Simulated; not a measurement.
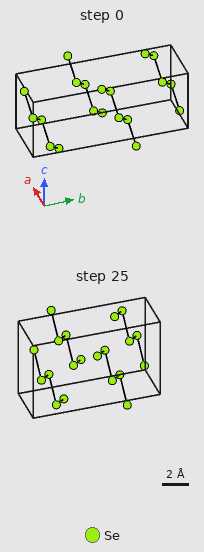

The structure of crystalline Se (built on the black phosphorus_64 type) before (top) and after (bottom) a relaxation, at one scale.

Style: ball-and-stick. Shown: the conventional cell (2 times the calculation's cell), from a free direction. Lengths and directions refer to the drawn axes.

Case: black phosphorus type (Cmce, No. 64).

These are results of DFT PBE, scalar-relativistic, plane waves, PAW, not measurements. (plane-wave cutoff 420 eV; k-point mesh 12 × 12 × 10; occupations gaussian; smearing width 0.1 eV; no spin polarisation; cell and atoms relaxed; force threshold 0.01 eV/Å; at most 80 steps)

Question: Describe what moved and what it gained.

Answer: The run was cut off at its time limit before the relaxation converged, so the last structure is only a point on the way. The largest moves relative to the cell, 0.77 Å, are those of Se atoms. The drawn cell changes as follows: a 4.232 → 3.654 Å (−13.6 %), b 12.795 → 10.488 Å (−18.0 %), c 5.160 → 6.820 Å (+32.2 %); the volume changes by −6.4 %. Near-neighbour distances that change, for instance: Se–Se 4.401 → 2.873 Å, Se–Se 3.145 → 4.185 Å, Se–Se 2.414 → 2.501 Å. Among the angles between lasting bonds that change: Se–Se–Se 122.4° → 93.9°. The space group stays Cmce (No. 64). The energy falls by 78.3 meV per atom in 23 accepted moves (25 points after the start). The largest force component goes from 0.24 to 0.014 eV/Å. The pressure goes from 0.19 to 0.18 GPa. The line search rejected the trial step at point 20 of the run, counted from 0. At 1 point the geometry stayed and the basis and grid were re-selected for the new cell (energy shift of 2.8 meV per atom at most each time).

Time and hardware: the PBE cell relaxation behind this (4 atoms in its input) was stopped at its time limit after 28 min of wall time on one thread (processor not recorded). The program was a development build.
